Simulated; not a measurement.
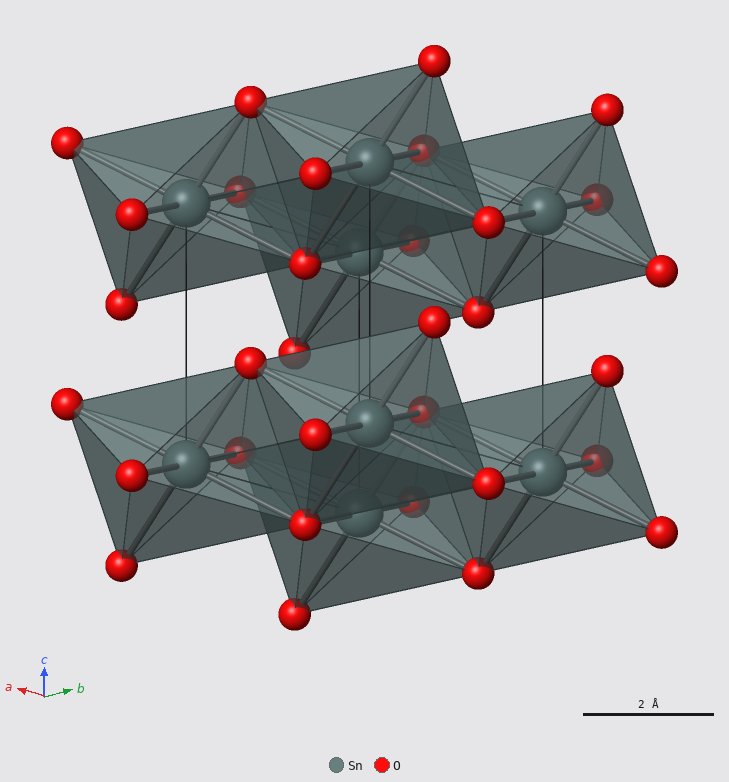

The structure (polyhedral view of the cell of the calculation, seen at an oblique angle; polyhedra are completed across the faces of the cell).

**Run report: SnO₂, band-structure calculation**

- system: SnO₂ (P-3m1, 3 atoms in the cell)
- method: DFT, r2SCAN+rVV10, plane waves, PAW, no spin polarisation

The structure was built on a prototype by a generator. The geometry comes from this level: r2scan-rvv10.

## Output
```
scf.n_extra_bands = 4 over 13 filled bands (N_el = 26.0): the run solves 17 bands
Engine: dft, x86_64-unknown-linux-gnu
Pseudopotentials: kind: paw
Pseudopotential: Sn, paw, valence charge 14, recommended cutoff 500 eV (meta_gga), Sn.paw
Pseudopotential: O, paw, valence charge 6, recommended cutoff 500 eV (meta_gga), O.paw
Functional definition: r2SCAN+rVV10
  parameter k0 = 0.174
  parameter k1 = 0.065
  parameter a1 = 4.9479
  exchange = r2scan_x(k0 = k0, k1 = k1, a1 = a1)
  correlation = r2scan_c + rvv10(11.95, 0.0093)
Crystal: 3 atoms, lattice volume = 39.480 Å³
Basis set: ecut = 500 eV, 983 PW (Γ), exchange–correlation on 108×108×160 points (64 copies of the dense FFT grid, shifted against one another)
Bands: 17, of which v1, the nominal top of the filled ones, is band 13 counted from 1 (12 counted from 0)
Symmetry: 12 space group operations
Space group: P-3m1 (ITA 164), of the structure as read, at distance tolerance 3.4e-5 Å
k-points: 100 of 864
Non-local potential: Sn, projectors of the file, l = 0: 2, l = 1: 2, l = 2: 2, l = 3: 2
Non-local potential: O, projectors of the file, l = 0: 2, l = 1: 2, l = 2: 1
PAW form: soft (Blöchl's): semilocal exchange-correlation on the pseudo side does not see the compensation charge
rVV10 density: all electrons in the spheres
PAW frozen core: Sn, regenerated for the run's functional (the file was generated under x = pbe(κ = 0.804, μ = 0.2195149727645171), c = pbe(β = 0.06672455060314922))
PAW frozen core: O, regenerated for the run's functional (the file was generated under x = pbe(κ = 0.804, μ = 0.2195149727645171), c = pbe(β = 0.06672455060314922))
PAW one-centre angular grid: Sn, 590 points (default); XC on 249 of its mesh's 2787 points in the sphere
PAW one-centre angular grid: O, 302 points (default); XC on 160 Gauss nodes
Initial density: superposition of atomic densities (neutral atoms: chi_scale 0, normalization atom), corrected by the library's trained network
Initial wavefunctions: pseudopotential atomic-orbital guess
Functional: x = r2scan, c = r2scan + rvv10(b = 11.95, C = 0.0093); τ floored in thin density (d = 2e-4 eV/Å³)
SCF iter   1: F=—  HF=-7173.029503 eV  |F-HF|=—  |Δ(HF+E_count)|=         —  Δρ=8.65e-3  dr2=2.23e-2  dr2_τ=1.21e-1  ethr=1.77e-3  ⟨swp⟩=6.0  Hψ=9184  notcnv=0
preconditioner: auto → none  [insulator: Δε(μ)=2.564 eV  Ē_g=21.208 eV  σ=0.030 eV  W_gap=1.00  n_scr=8 (ndim 8)  ℏωp=30.1 eV  f_vac=0.101  D(μ)=0.00/eV (n_scr^D=0)  ε∞_Penn≈3.0]
SCF iter   2: F=—  HF=-7173.091395 eV  |F-HF|=—  |Δ(HF+E_count)|=   6.19e-2  Δρ=4.98e-3  dr2=3.73e-3  dr2_τ=5.22e-4  ethr=8.59e-5  ⟨swp⟩=3.0  Hψ=3949  notcnv=0
SCF iter   3: F=—  HF=-7173.091506 eV  |F-HF|=—  |Δ(HF+E_count)|=   1.12e-4  Δρ=1.46e-3  dr2=7.63e-4  dr2_τ=1.13e-4  ethr=1.43e-5  ⟨swp⟩=2.1  Hψ=2607  notcnv=0
SCF iter   4: F=—  HF=-7173.091372 eV  |F-HF|=—  |Δ(HF+E_count)|=   1.34e-4  Δρ=4.08e-4  dr2=5.94e-5  dr2_τ=5.55e-6  ethr=2.93e-6  ⟨swp⟩=2.0  Hψ=2429  notcnv=0
SCF iter   5: F=—  HF=-7173.091357 eV  |F-HF|=—  |Δ(HF+E_count)|=   1.49e-5  Δρ=6.83e-5  dr2=7.20e-7  dr2_τ=1.70e-7  ethr=2.28e-7  ⟨swp⟩=2.0  Hψ=2297  notcnv=0
SCF iter   6: F=-7173.091357 eV  HF=-7173.091357 eV  |F-HF|=2.37e-8  |Δ(HF+E_count)|=   2.89e-7  Δρ=2.11e-5  dr2=6.52e-8  dr2_τ=5.85e-9  ethr=3.85e-10  ⟨swp⟩=6.2  Hψ=8317  notcnv=0
SCF 1 converged in 6 iterations: F = -7173.091357 eV  dr2 = 6.52e-8
  greatest PAW one-centre occupation: 0.996 electrons in one spin orbital (limit 2), on the Sn atom at site 0 (counted from 0), in its partial waves of l = 2
NSCF: frozen V_eff on 6 k-points
SCF converged after 6 iterations
Free energy (F): -7173.091357 eV
Harris-Foulkes:  -7173.091357 eV  (|F-HF|=2.37e-8)
Internal energy: -7173.091357 eV  (E = F + TS)
E sigma→0 (E₀):  -7173.091357 eV
Fermi energy:    8.406560 eV
--- Per-component energies (eV) ---
  E_band       = -118.854981
  E_kinetic    = 541.667846
  E_local      = -1764.496463  (includes V_loc(G=0)·N_el)
  E_nonlocal   = 65.113832
  E_hartree    = 893.234699
  E_xc         = -515.872717
  E_vxc        = -311.595162  (∫ρ·V_xc dr)
  E_paw        = -4491.156214  (= ΣΔE_a)
  E_vpaw       = -455.934228  (= ΣTr[D̂ρ^β])
  E_aug_tail   = 0.001504  (compensation charges beyond the density's cutoff)
  E_vtau       = 19.925556  (kinetic-family band-sum trace: ∫τ·v_τ [+ j·A + Jᵃ·Aᵃ] dr)
  E_ewald      = -1902.255281
  E_core_change = 0.671438  (= ΣΔE_core)
  E_smearing   = -0.000000  (= −TS)
  E_closure    = -0.000000  (closes the sum)
  Σ components = -7173.091357   (vs F -7173.091357, Δ=0.00e0)
--- Forces (eV/Å), atoms counted from 1 ---
  atom   1  Sn     0.00000000    -0.00000000     0.00000000
  atom   2  O      0.00000000    -0.00000000    -0.00057581
  atom   3  O     -0.00000000     0.00000000     0.00057581
  max |Σ_I F_I| component: 1.36e-31 eV/Å
--- Stress (GPa, compression-positive) ---
        0.026501       0.000000      -0.000000
        0.000000       0.026501       0.000000
       -0.000000       0.000000       0.018076
  P = ⅓ Tr σ = 0.0237 GPa (0.237 kbar)
--- Band table (eV; the first three rows and the last of 100) ---
  k-point 0: bands = ["-13.6539", "-13.2693", "-13.2693", "-13.0294", "-13.0294", "-11.9773", "-10.1736", "3.0494", "5.6840", "5.6840", "6.0932", "6.0932", "7.0320", "9.6165", "13.7659", "19.5291", "19.5291"]
  k-point 1: bands = ["-13.6498", "-13.2693", "-13.2693", "-13.0296", "-13.0296", "-11.9402", "-10.2307", "3.1799", "5.6630", "5.6630", "6.1213", "6.1213", "6.5979", "10.0760", "13.7201", "19.5095", "19.5095"]
  k-point 2: bands = ["-13.6416", "-13.2692", "-13.2692", "-13.0300", "-13.0300", "-11.8576", "-10.3530", "3.5069", "5.6273", "5.6273", "5.8508", "6.1713", "6.1713", "10.8687", "13.5494", "19.4729", "19.4729"]
  k-point 99: bands = ["-13.9014", "-13.9014", "-13.0628", "-13.0628", "-13.0252", "-9.4937", "-9.4937", "0.5789", "2.9641", "2.9641", "3.9729", "7.0449", "7.0449", "14.3875", "16.8018", "18.6103", "18.6103"]
```

## File bands.tsv
```
# k_distance	band_0	band_1	band_2	band_3	band_4	band_5	band_6	band_7	band_8	band_9	band_10	band_11	band_12	band_13	band_14	band_15	band_16
# fermi_ev = 8.406560
# lock_threshold_ev = 1e-6
# [0, 0, 0] at k_distance = 0.000000
# [0.5, 0, 0] at k_distance = 1.138074
# [0.3333333333, 0.3333333333, 0] at k_distance = 1.795141
# [0, 0, 0.5] at k_distance = 3.284159
# [0.5, 0, 0.5] at k_distance = 4.422233
# [0.3333333333, 0.3333333333, 0.5] at k_distance = 5.079300
# levels_relative_to = fermi_ev
# free_energy_ev = -7173.091357
# largest_residual_norms_ev = 1.462e-4 7.102e-4 7.247e-4 7.997e-4 8.084e-4 4.368e-4 4.382e-4 1.600e-3 1.162e-3 2.235e-3 2.146e-3 7.944e-4 1.881e-3 6.345e-4 7.505e-4 2.042e-3 2.040e-3
0.000000	-22.060499	-21.675856	-21.675856	-21.435951	-21.435951	-20.383852	-18.580115	-5.357148	-2.722524	-2.722524	-2.313409	-2.313409	-1.374560	1.209986	5.359382	11.122526	11.122526
1.138074	-22.743686	-21.609271	-21.555035	-21.402430	-21.305481	-19.357204	-17.126967	-7.781412	-5.572913	-4.650761	-3.136405	-1.749887	-1.702559	5.038917	7.123038	10.659870	10.932258
1.795141	-22.302752	-22.302752	-21.468714	-21.468714	-21.436951	-17.925894	-17.925894	-8.074403	-4.958905	-4.958905	-3.929159	-2.048794	-2.048794	5.867819	9.922608	9.922608	10.434209
3.284159	-22.044167	-21.675723	-21.675723	-21.436776	-21.436776	-20.217379	-18.825933	-4.669690	-2.948211	-2.794776	-2.794776	-2.212549	-2.212549	2.865688	4.992721	11.049237	11.049237
4.422233	-22.755712	-21.611507	-21.556847	-21.397203	-21.305481	-19.288763	-17.157347	-7.818481	-6.140776	-4.480207	-2.395981	-2.001415	-1.737695	4.930411	6.445716	10.202179	11.936186
5.079300	-22.307953	-22.307953	-21.469366	-21.469366	-21.431751	-17.900299	-17.900299	-7.827629	-5.442426	-5.442426	-4.433642	-1.361677	-1.361677	5.980915	8.395288	10.203704	10.203704
```

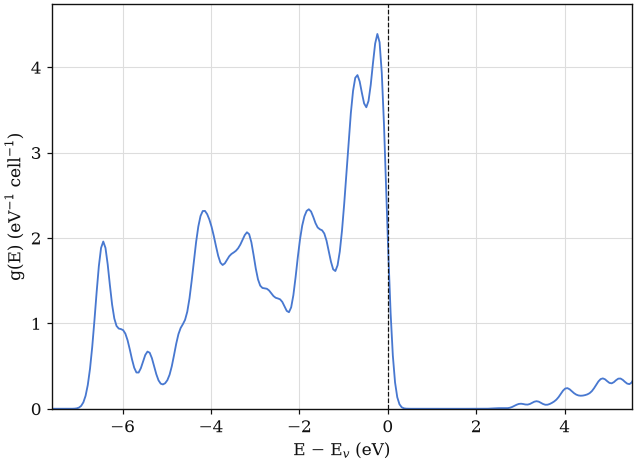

Density of states (the curve is built from the levels of the k mesh with Gaussians 0.3 eV wide, which also blur the band edges), with energies from the valence-band top. There is a gap of 2.52 eV on the k-point mesh. Small ripples come from the finite k-point mesh.

This output came from the following input.

## Input
```yaml
crystal:
  lattice:
    - [3.1874894473, 3.1e-09, 0.0]
    - [-1.5937447263, 2.7604468341, 0.0]
    - [0.0, 0.0, 4.4869692352]
  atoms:
    - { symbol: Sn, position: [0.0, 0.0, 0.0] }
    - { symbol: O, position: [0.6666666667, 0.3333333333, 0.7794304516] }
    - { symbol: O, position: [0.3333333333, 0.6666666667, 0.2205695484] }
kpoints:
  mp_grid: { grid: [12, 12, 6] }
  band_path:
    path:
      - [0.0, 0.0, 0.0]
      - [0.5, 0.0, 0.0]
      - [0.3333333333, 0.3333333333, 0.0]
      - [0.0, 0.0, 0.5]
      - [0.5, 0.0, 0.5]
      - [0.3333333333, 0.3333333333, 0.5]
    npoints: 1
hamiltonian:
  xc: r2scan
  dispersion: rvv10
scf:
  occupations: { method: fermi_dirac, width: 0.03 }
  n_extra_bands: 4
output:
  forces: true
  stress: true
  eigenvalues: true
```

Run as:
```bash
dft run input.yaml --threads 2 --pin off --max-ram 2211MiB --backend cpu --events-out ev --progress --plain --runs-dir out
```

## Key numbers

| quantity | value |
| --- | --- |
| outcome | converged |
| space group (tolerance 0.01 Å) | P-3m1 (164) |
| electrons treated | 26 |
| free energy | −7173.0914 eV |
| Fermi energy | 8.407 eV |
| gap on the k-point mesh | 2.52 eV |
| pressure | 0.02 GPa |
| largest force (length of the vector) | 0.001 eV/Å |
| hardware | 2 threads of Intel Xeon (Granite Rapids), 32 GiB of memory available, shared host |
| wall time | 3.6 s (CPU time 6.9 s) |
| peak memory | 0.57 GiB |
